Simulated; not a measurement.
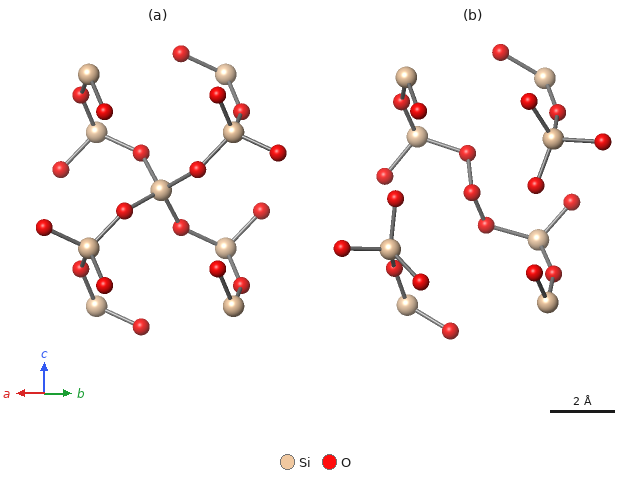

Left: perfect SiO2. Right: the same region with one point defect, after relaxing the atoms in a supercell of 72 sites. The picture is a ball-and-stick view of the atoms within 4.6 Å of one point, in a slice 4.2 Å thick across the line of sight, seen along [110].

Method: DFT, PBEsol, PAW, plane waves. Set-up: plane-wave cutoff 420 eV; k-point mesh 1 × 1 × 1; mesh shifted by (0.25, 0.25, 0.25); no spin polarisation. Fermi-Dirac smearing of 0.01 eV. A uniform background neutralises the charged cell. The axes drawn are those of the host's conventional cell.

Which defect is it?

A silicon atom is replaced by oxygen.

The charge state of the cell is −2.

How does the lattice respond?

In the host the Si atom has 4 O at 1.62 Å; the O atom ends with 2 O at 1.42 to 1.46 Å. Of the host's atoms, an oxygen atom moves furthest from its site, by 1.50 Å. The O atom itself moves about 0.49 Å from where it was put, the exact value depending on how a shift of the host is counted.

Limits of the set-up: the cell is charged, on a uniform background, and energies carry no finite-size correction.

The PBEsol relaxation behind this (72 atoms in its input) needed 32 s of wall time on one NVIDIA GB300 GPU, with 8 threads of Arm Neoverse V2. The command was `dft run in.yaml --threads 8 --pin off --max-ram 118750MiB --runs-dir r --events-out ev --progress --plain --backend cuda --devices 0,`. The machine was shared with other jobs. The program was a development build.
